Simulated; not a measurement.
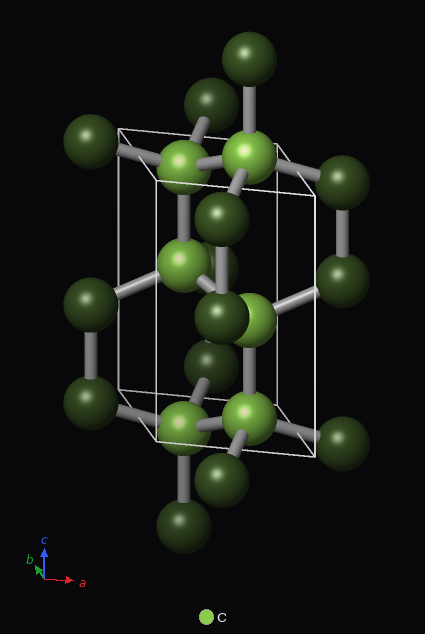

Structure drawing (ball-and-stick), viewed slightly off an axis. One conventional unit cell is framed, with atoms on its boundary repeated. Bonded atoms from the next cells complete the picture, in fainter colours.

C, hexagonal diamond (lonsdaleite type), space group P6_3/mmc (No. 194), a = 2.503 Å, b = 2.503 Å, c = 4.169 Å, α = 90.00°, β = 90.00°, γ = 120.00°. The structure was taken from a structure type filled with this element by a generator (whether the element takes this form wasn't checked). Earlier steps of the study may have refined or changed the cell and positions. The program was used for an electronic-structure calculation on it.

This one geometry was computed with an electronic-structure code (DFT, plane waves, PAW) at six levels of theory: PBE0, dielectric-dependent PBE0 (fraction 1/eps_inf of PBE), PBE, r2SCAN, r2SCAN0 and LDA. It was relaxed beforehand with r2SCAN.

### Which level gives the highest pressure at this volume, and what does that say about its equilibrium volume?

Highest: PBE (4.2 GPa), which points to the largest equilibrium volume. Lowest, with the smallest volume: LDA (-10.7 GPa). Levels within 0.5 GPa of each other can't be told apart.

### How does the band gap change with the level of theory?

LDA: a gap of 3.12 eV, indirect; PBE: a gap of 3.32 eV, indirect; r2SCAN: a gap of 3.60 eV, indirect; dielectric-dependent PBE0 (fraction 1/eps_inf of PBE): a gap of 4.58 eV, indirect; PBE0: a gap of 5.13 eV, indirect; r2SCAN0: a gap of 5.27 eV, indirect.

### Collect the results in a table.

| level | cutoff (eV) | k-mesh of the run's cell | gap (eV) | pressure (GPa) |
| --- | --- | --- | --- | --- |
| PBE0 | 420 | 9×9×4 | 5.13 | -5.8 |
| dielectric-dependent PBE0 (fraction 1/eps_inf of PBE) | 420 | 9×9×4 | 4.58 | -2.9 |
| PBE | 420 | 12×12×6 | 3.32 | 4.2 |
| r2SCAN | 500 | 12×12×6 | 3.60 | 0.0 |
| r2SCAN0 | 500 | 9×9×4 | 5.27 | -7.9 |
| LDA | 420 | 12×12×6 | 3.12 | -10.7 |

Gaps are taken on the k-mesh, the band path or extra points of each run.

Run times: 6 timed runs behind this (inputs of 4 atoms) took 0.88 to 44 s of wall time each (median 13 s), on 4 threads of Arm Neoverse N1. For example: LDA single point, 0.88 s; PBE band structure, 1.1 s; r2SCAN single point, 1.9 s; PBE0 single point, 25 s; r2SCAN0 single point, 31 s. Launch command: `dft run input.yaml --threads 4 --pin off --max-ram 7372MiB --backend cpu --events-out ev --progress --plain --runs-dir out`. The times give a sense of scale, and aren't a controlled comparison. The hosts were shared, and the program was a development build.
